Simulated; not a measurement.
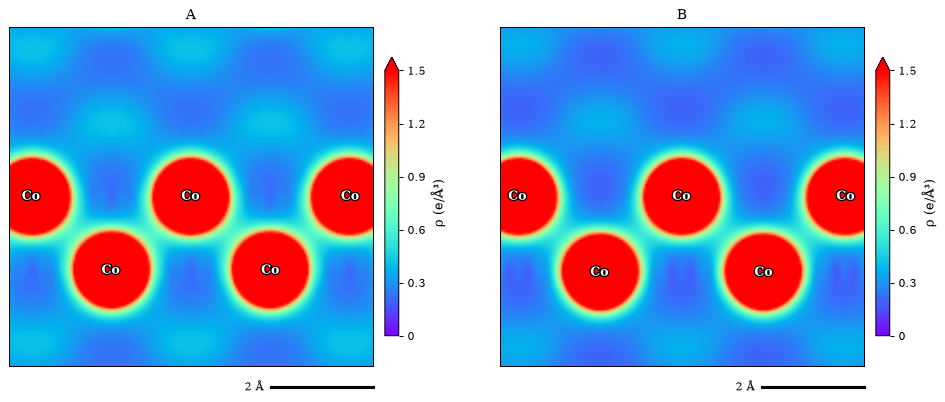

Co. The valence electron density of two cells that differ in size, on the (110) plane of each (indices in the axes of the calculation cell), at one length scale and on one colour scale; one has 10.0 and the other 10.9 Å³ an atom.

The calculation used DFT, r2SCAN, plane waves (500 eV) with PAW, scalar-relativistic.

Core electrons are frozen (PAW), and the valence fields are smoothed inside the atomic spheres.

Which is the denser cell? Describe the effect of the change.

Answer. Panel A is the smaller cell, by 8 % in volume. From the larger cell to the smaller, the shortest Co–Co contact goes from 2.21 to 2.14 Å, and the density at its midpoint from 0.55 to 0.62 e/Å³; the pressure goes from 0.0 to 23 GPa.

Of two timed runs behind this (r2SCAN equation of state), the shorter needed 89 s of wall time and the longer 95 s, on one thread of Intel Xeon Platinum 8259CL (Skylake/Cascade Lake). Shared hosts; development build.
